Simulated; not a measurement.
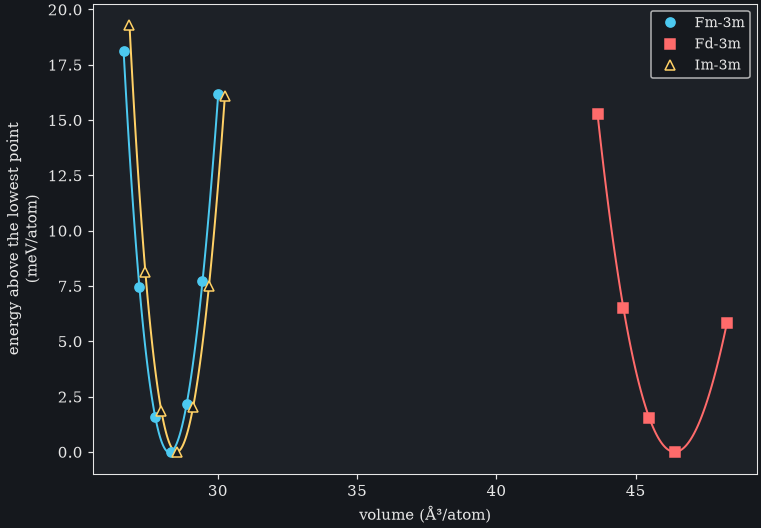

Plotted: energy above the lowest point against volume, with one curve for each structure, for Te. Each energy curve has its own zero, so the curves don't rank the structures.

Method: equation of state of a cubic crystal from periodic Kohn-Sham density functional theory without spin, third-order Birch-Murnaghan fit to the free energies; pressure corrected for the finite basis (development build). Level: PBE.

occupation method Fermi–Dirac; occupation width 0.06123 eV; wave cutoff 420 eV; datasets soft-1 PAW; density tolerance 1e−07 eV; density cutoff ratio 4; search for lower states default.

Settings that differ: Fm-3m: k mesh 20×20×20, atoms in cell 1, lattice centring face-centred primitive, space group number 225, structure type fcc; Fd-3m: k mesh 13×13×13, atoms in cell 2, lattice centring face-centred primitive, space group number 227, structure type diamond; Im-3m: k mesh 40×40×40, atoms in cell 1, lattice centring body-centred primitive, space group number 229, structure type bcc.

Order the curves by fitted equilibrium volume, smallest first.

Answer. Fm-3m 28.26, Im-3m 28.52, Fd-3m 46.40 Å³/atom.

Order the curves by fitted bulk modulus, smallest first.

Answer. Fd-3m 26.5, Fm-3m 53.9, Im-3m 54.8 GPa.

Limits of the calculation: cubic model structure, not the ambient form; modest k-mesh, values are not fully converged in k (Fd-3m).
